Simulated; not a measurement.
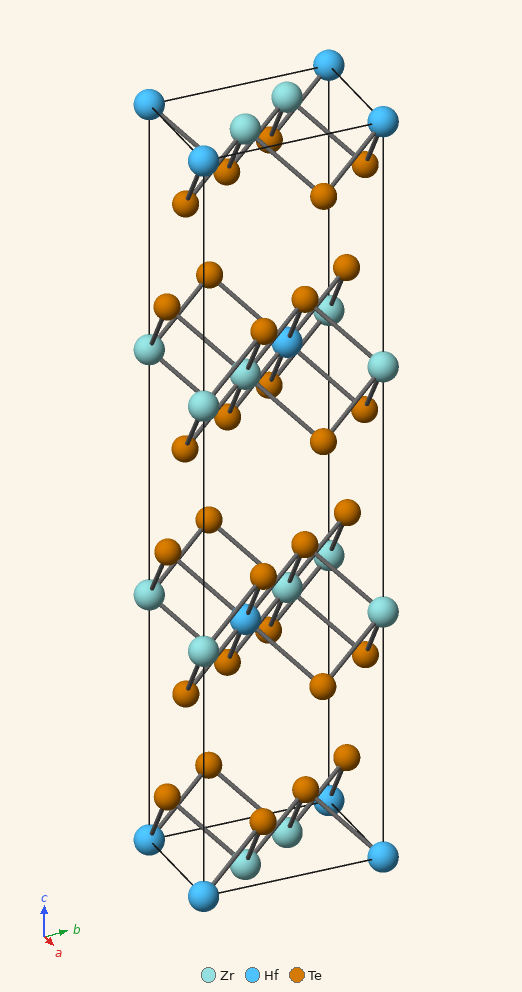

Structure drawing (ball-and-stick), viewed slightly off an axis. Atoms at the boundary of the conventional unit cell (the box) are drawn once for each face, edge or corner they touch. Cell: a = 6.89 Å, b = 6.89 Å, c = 21.31 Å, α = 90.00°, β = 90.00°, γ = 120.00°.

It goes back to a structure type filled with these elements by a generator (whether the compound takes this form wasn't checked). Earlier steps of the study, as a rule a relaxation of our own, may have changed the cell and positions, so they can lie some per cent off the listed ones. It went into a calculation with the program.

Question: Give a description of the structure.

Answer: It has the composition HfZr2Te6. The lattice is rhombohedral (trigonal R) and the space group R-3 (No. 148). The cell holds 27 atoms (3 Hf, 6 Zr, 18 Te), Z = 3. Zr is coordinated by six Te in an octahedral arrangement at about 2.9 Å. Hf sits among six Te in an octahedral arrangement at about 2.9 Å. Around each Te lie two Zr and one Hf in a trigonal pyramidal arrangement (about 2.9 Å to Zr, 2.9 Å to Hf). The bonds build HfZr2Te6 layers parallel to (001).

The calculation used DFT PBE, scalar-relativistic, plane waves, PAW, with wavefunction cutoff 420 eV, k-points about 0.18 Å⁻¹ apart, Gaussian smearing of 0.1 eV, no spin polarisation.

Question: Is it conducting or gapped at this level?

Answer: A metal: bands cross the Fermi level.

Question: List the Bader charges.

Answer: Hf +1.68 e; Zr +1.63 e; Te -0.82 e.

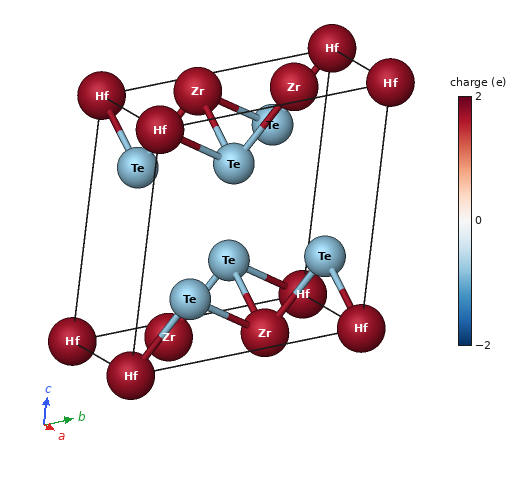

The atoms coloured by those charges. The run's cell of 9 atoms is drawn in a reduced setting, so axes and origin can differ from the first picture.

Question: Can this geometry be taken as optimised?

Answer: Yes. All forces vanish to within 0.01 eV/Å. The pressure is 0.0 GPa, close to zero.

Run time: the PBE single point behind this (9 atoms in its input) took 1.7 min of wall time on 4 threads of Arm Neoverse V1, with a peak memory of 2.1 GiB. Command: `dft run input.yaml --threads 4 --pin off --max-ram 8192MiB --backend cpu --events-out ev --progress --plain --runs-dir out`. The host was shared, so the time is rough. The program was a development build.
